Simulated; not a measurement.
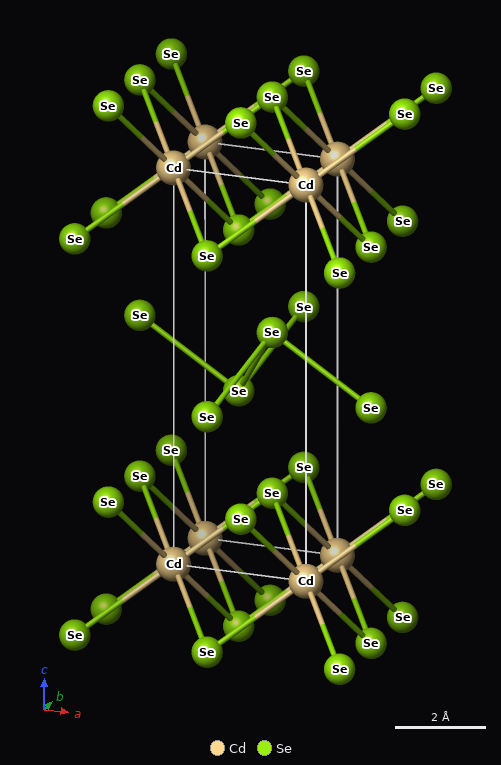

Figure: ball-and-stick view slightly off an axis. The wireframe shows the conventional unit cell. Neighbours across the faces are drawn wherever a bond reaches them. Cell: a = 3.89 Å, b = 3.89 Å, c = 8.96 Å, α = 90.00°, β = 90.00°, γ = 120.00°.

Provenance: a structure type filled with these elements by a generator (whether the compound takes this form wasn't checked). Earlier steps of the study may have refined or changed the cell and positions. The program was used for an electronic-structure calculation on it.

**Describe the arrangement of the atoms.**

The structure is one of CdSe4. The lattice is primitive hexagonal and the space group P-3m1 (No. 164). In the cell are 1 Cd, 4 Se, which makes 1 formula unit. As the bonds are drawn, the neighbour counts come to Cd 6 and Se 3.

The calculation used an electronic-structure code, DFT PBE, scalar-relativistic, plane waves, PAW, with a plane-wave cutoff of 420 eV, k-points on a 12×12×4 grid, Gaussian smearing of 0.1 eV, no spin polarisation.

**Is the electronic structure metallic or gapped?**

No gap: in this calculation bands cross the Fermi level.

**What does a Bader analysis give?**

Cd +0.68 e; Se -0.44 to +0.10 e.

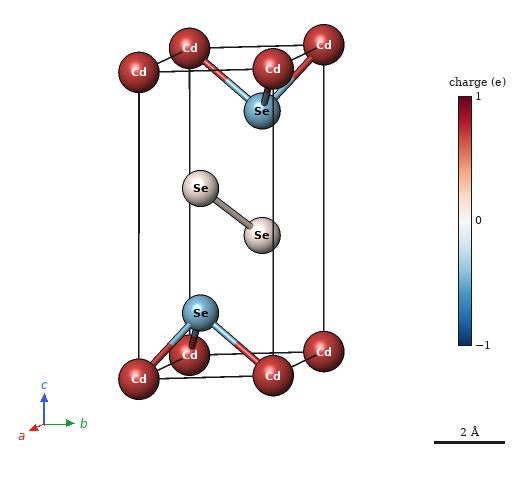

The atoms coloured by those charges. The run's cell of 5 atoms is drawn.

**Is this an equilibrium geometry for the method given?**

Yes. All forces vanish to within 0.01 eV/Å. The pressure is 0.0 GPa, close to zero.

Run time: the PBE single point behind this (5 atoms in its input) took 2.7 min on one thread of Intel Xeon at 2.5 GHz (Skylake/Cascade Lake), with a peak memory of 0.76 GiB. The command was `dft run input.yaml --threads 1 --pin off --max-ram 2560MiB --backend cpu --events-out ev --progress --plain --runs-dir out`. The host was shared, and the program was a development build.
